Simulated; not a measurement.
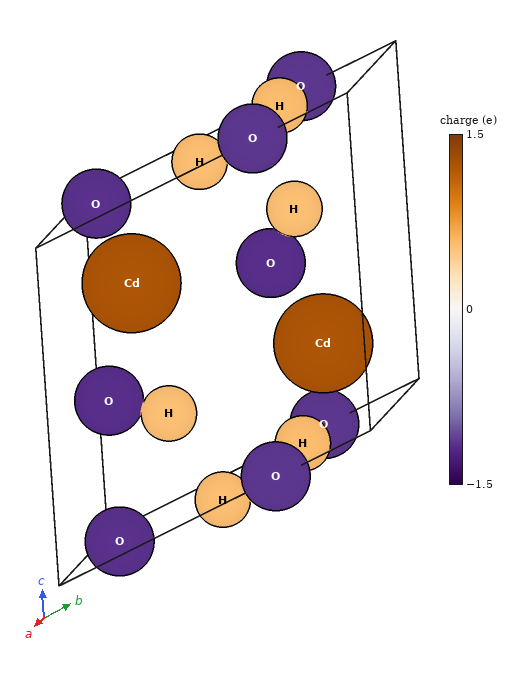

A spheres-only rendering, viewed slightly off an axis. Atoms at the boundary of the simulation cell (the box) are drawn once for each face, edge or corner they touch. The atoms of this CdH2O2 cell are coloured by their Bader charge.

The numbers come from DFT, PAW plane waves, PBE, using a 420 eV plane-wave basis, a 6×6×6 k-point grid, Fermi-Dirac smearing of 0.1 eV, no spin polarisation.

What do the colours say about charge transfer?

Most positive: Cd; most negative: O. Charges: about Cd +1.2 e; H +0.5 to +0.6 e; O -1.2 to -1.1 e.

Note that this is a structure as deposited in the Crystallography Open Database, and that it hasn't been relaxed. It was run through an electronic-structure code as a DFT input.

At this level of theory the cell isn't at rest (compressed, at 4 GPa and force components up to 4.5 eV/Å), so its distances can differ from those at equilibrium, the more so the softer the solid.

The run behind this (10 atoms in its input) needed 2.4 min (wall time) on one thread (processor not recorded). The program was a development build.
